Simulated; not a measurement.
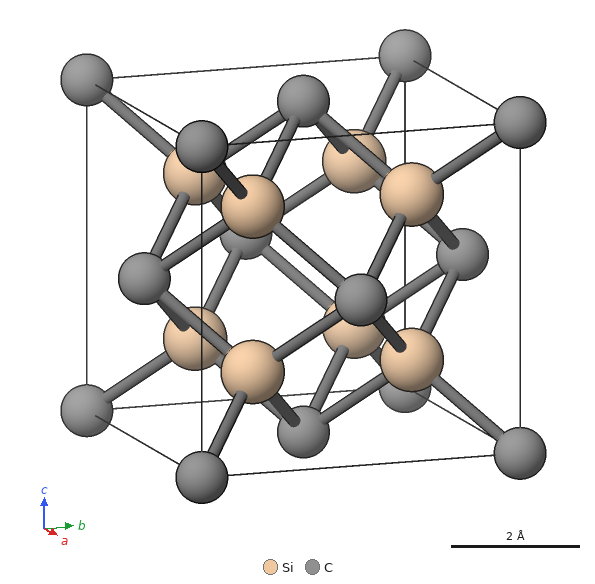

View slightly off an axis, drawn as a ball-and-stick model. The lines enclose the conventional unit cell; boundary atoms appear with their images. Cell: a = 5.32 Å, b = 5.32 Å, c = 5.32 Å, α = 90.00°, β = 90.00°, γ = 90.00°.

Its origin is a random cell made by a generator, so it need not be a real form of the compound. Earlier steps of the study may have refined or changed the cell and positions. It went into a calculation with the program.

Summary of the structure:

Answer. This is Si2C. The symmetry is that of Fm-3m (No. 225), on a face-centred cubic lattice. This arrangement goes by the name antifluorite. It has 12 atoms to the cell (8 Si, 4 C). Each Si has four C in a tetrahedral arrangement at about 2.3 Å. C is linked to eight Si in a cubic arrangement at about 2.3 Å. The bonds build a three-dimensional framework.

Setup: DFT PBE, scalar-relativistic, plane waves, PAW; plane waves up to 420 eV, k-points about 0.15 Å⁻¹ apart, Gaussian smearing of 0.1 eV, no spin polarisation.

What is the band gap, if any?

Answer. No gap: in this calculation bands cross the Fermi level.

Predict the Bader charges.

Answer. Si +0.63 e; C -1.25 e.

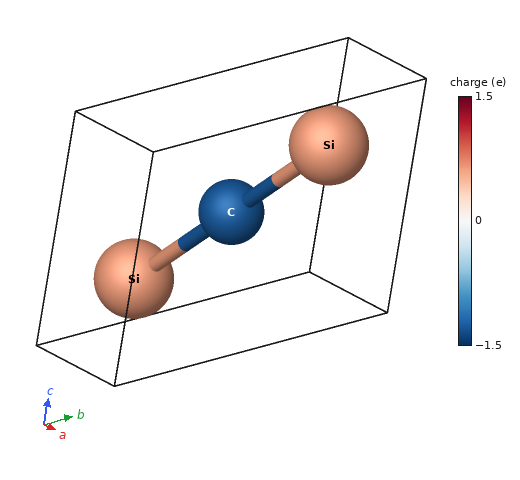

The atoms coloured by those charges. The run's cell of 3 atoms is drawn, so axes and origin can differ from the first picture.

Is the structure relaxed at this level of theory?

Answer. Yes. All forces vanish to within 0.01 eV/Å. The pressure is 0.0 GPa, close to zero.

The PBE single point behind this (3 atoms in its input) took 19 s on one thread of Arm Neoverse V2, with a peak memory of 0.33 GiB. Launch command: `dft run input.yaml --threads 1 --pin off --max-ram 2560MiB --backend cpu --events-out ev --progress --plain --runs-dir out`. The host was shared, and the program was a development build.
